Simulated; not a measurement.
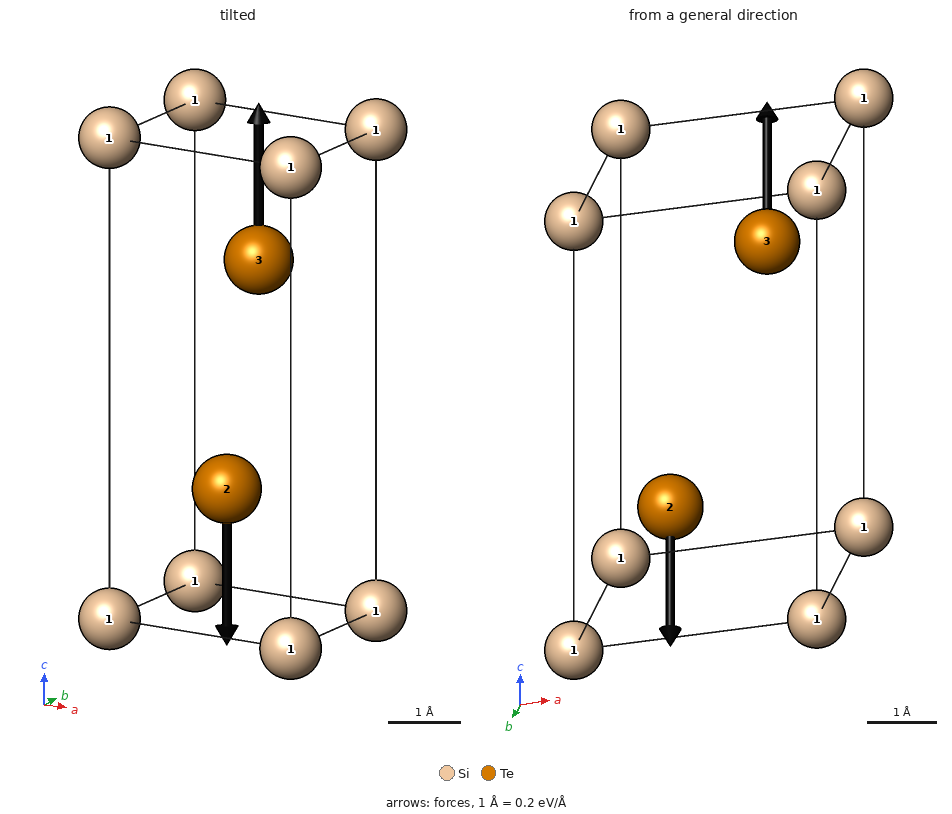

The image is a spheres-only drawing of a crystal, viewed slightly off an axis and from a general direction. The wireframe shows the simulation cell. The arrows are the computed forces on the atoms.

System: SiTe$_{2}$. The numbers come from DFT, HSE06, plane waves, PAW, using 420 eV cutoff, a 6×6×2 sampling of the Brillouin zone, Fermi-Dirac smearing of 0.02 eV, no spin polarisation.

Is the structure at rest?

Answer. No. The atoms still feel forces of up to about 0.35 eV/Å, far above a usual threshold of 0.01 to 0.03 eV/Å.

Which atom carries the strongest force?

Answer. Te2 and Te3, about 0.35 eV/Å.

The cell started as a structure type filled with these elements by a generator (whether the compound takes this form wasn't checked). Earlier steps of the study, as a rule a relaxation of our own, may have changed the cell and positions, so they can lie some per cent off the listed ones. It was run through an electronic-structure code as a DFT input.

Time and hardware: the HSE06 single point behind this (3 atoms in its input) needed 26 s (wall time) on 4 threads of Arm Neoverse N1, with a peak memory of 1.2 GiB. The host was shared, and the program was a development build.
